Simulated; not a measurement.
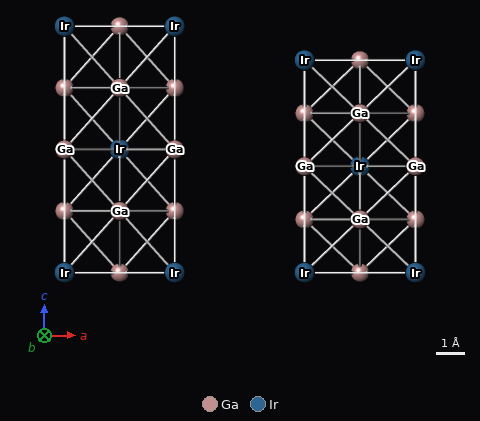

Two geometries of a crystal of Ga3Ir (built on the TiAl3 (D0_22)_139 type) (coarse preliminary run), drawn at one scale. One is the start of a relaxation, the other its converged end. Style: ball-and-stick. Shown: the conventional cell (2 times the calculation's cell), along the b axis. Lengths and directions refer to the drawn axes.

Computed with DFT PBE, scalar-relativistic, plane waves, PAW. Set-up: plane-wave cutoff 420 eV; k-point mesh 6 × 6 × 6; occupations gaussian; smearing width 0.1 eV; no spin polarisation; cell and atoms relaxed; force threshold 0.04 eV/Å; at most 70 steps.

### Which one is relaxed?

The right one is the relaxed one. Case: TiAl3 (D0_22) type (I4/mmm, No. 139). After 4 accepted moves (5 points after the start) the energy has fallen by 149 meV per atom. All forces vanish by symmetry, so only the cell relaxes. The pressure goes from −10.05 to 0.04 GPa. At 1 point the geometry stayed and the basis and grid were re-selected for the new cell (energy shift of 0.8 meV per atom at most each time). No atom moves by more than 0.005 Å relative to the cell. Cell: a = b 3.982 → 4.009 Å (+0.7 %), c 8.895 → 7.672 Å (−13.8 %). Volume −12.6 %. Some distances before and after: Ga–Ga 2.985 → 2.774 Å, Ga–Ir 2.985 → 2.774 Å, Ga–Ir 2.816 → 2.835 Å, Ga–Ga 2.816 → 2.835 Å. The space group stays I4/mmm (No. 139).

Time and hardware: the PBE cell relaxation behind this (4 atoms in its input) took 26 s on one thread of Arm Neoverse V2, with a peak memory of 0.39 GiB. Command: `dft run input.yaml --threads 1 --pin off --max-ram 2560MiB --backend cpu --events-out ev --progress --plain --runs-dir out`. The host was shared with other jobs. The program was a development build.
